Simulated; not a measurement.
System: NiP, space group F-43m (No. 216) (cell built by us, not taken from a database).

Starting cell:
```
CELL_PARAMETERS angstrom
0.00000 2.49871 2.49871
2.49871 0.00000 2.49871
2.49871 2.49871 0.00000
ATOMIC_POSITIONS crystal
Ni 0.00000 0.00000 0.00000
P 0.25000 0.25000 0.25000
```

Computed with an electronic-structure code: plane-wave density functional theory, PAW datasets, Gaussian smearing 0.05 eV: equation of state, the given cell scaled in volume with shape and atoms relaxed at each volume (as far as symmetry leaves them free); third-order Birch-Murnaghan fit. Level: r2SCAN, collinear spin. The state reached is without moments.

| setting | value |
| --- | --- |
| PAW set | soft_2 |
| wave cutoff | 500 eV |
| k mesh | 12×12×12 |
| symmetry use | detected |

V(given) is 15.60 Å³/atom.

Predict the energy above the given cell against V/V(given). The V/V(given) takes the values 0.96, 0.98, 1.00, 1.02, 1.04, 1.07.

A third-order Birch–Murnaghan fit gives V0 = 15.60 Å³/atom, B0 = 128 GPa and B′ = 4.5. The energy above the given cell is 10.71 meV/atom at V/V(given) 0.96 and 26.99 meV/atom at 1.07; the lowest computed point is at V/V(given) 1.00 (0.00 meV/atom), and no other minimum shows among the points. The solid is metallic at every point.

```json
{"V/V(given)": "0.96", "energy above the given cell (meV/atom)": "10.71"}
{"V/V(given)": "0.98", "energy above the given cell (meV/atom)": "2.57"}
{"V/V(given)": "1.00", "energy above the given cell (meV/atom)": "0.00"}
{"V/V(given)": "1.02", "energy above the given cell (meV/atom)": "2.42"}
{"V/V(given)": "1.04", "energy above the given cell (meV/atom)": "9.30"}
{"V/V(given)": "1.07", "energy above the given cell (meV/atom)": "26.99"}
```

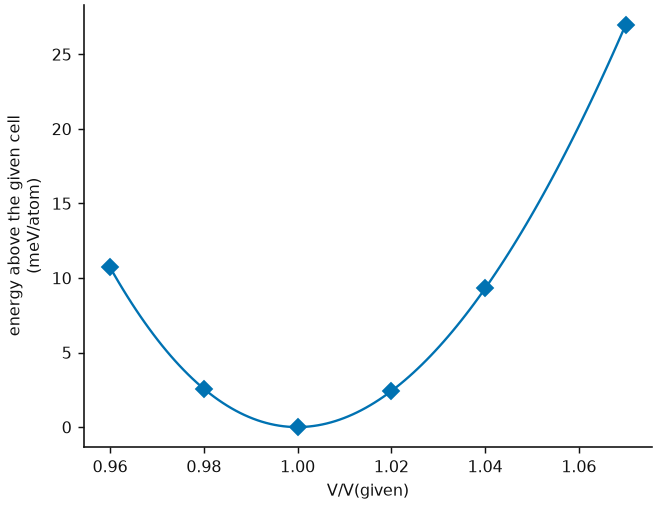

Keep in mind: not tested for a lower state; in some of the runs the starting moments died away.

Run times: 5 of the runs behind this (inputs of 2 atoms) took 21 to 47 s of wall time each (median 22 s), on 2 threads of Arm Neoverse V2. Launch command: `dft run input.yaml --threads 2 --pin off --max-ram 2662MiB --backend cpu --events-out ev --progress --plain --runs-dir out`. The hosts were shared, and the program was a development build.
